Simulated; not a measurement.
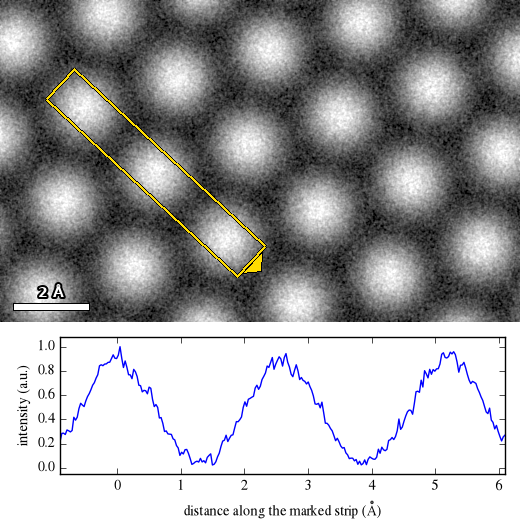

Integrated-DPC-like image of KBiTe2 (R-3m, No. 166) along [001]. Simulated as the projected potential of neutral atoms (B = 0.8 Å²) blurred by a 1.23 Å probe, the thin-sample limit of integrated differential phase contrast. The display is stretched by a gamma of 0.65; percentages refer to the linear signal. Shot noise was added. Structure used: coordinates from a relaxation with DFT PBEsol, scalar-relativistic, plane waves, PAW; the starting structure was generated, so it need not be a known form of this composition.

```
K Bi Te
1.0
     4.50679    0.00000    0.00000
    -2.25340    3.90300    0.00000
     0.00000    0.00000   24.56789
K Bi Te
3 3 6
Direct
  0.66667 0.33333 0.83333
  0.33333 0.66667 0.16667
  0.00000 0.00000 0.50000
  0.00000 0.00000 0.00000
  0.66667 0.33333 0.33333
  0.33333 0.66667 0.66667
  0.33333 0.66667 0.92880
  0.00000 0.00000 0.73787
  0.00000 0.00000 0.26213
  0.66667 0.33333 0.07120
  0.66667 0.33333 0.59546
  0.33333 0.66667 0.40454
```

The curve is the intensity along the marked strip, in the direction of its arrowhead, with zero distance at the first column. Brightness is counted from the darkest point of the image.

List the columns that the line crosses, with their positions.

```
position (Å)  atoms per repeat along the beam  height (% of the highest)
         0.0                1 Bi + 2 Te + 1 K                        100
         2.6                1 Bi + 2 Te + 1 K                        100
         5.2                1 Bi + 2 Te + 1 K                        100
```

Cost: the PBEsol cell relaxation behind this (4 atoms in its input) took 46 s of wall time on 4 threads (processor not recorded). The program was a development build.
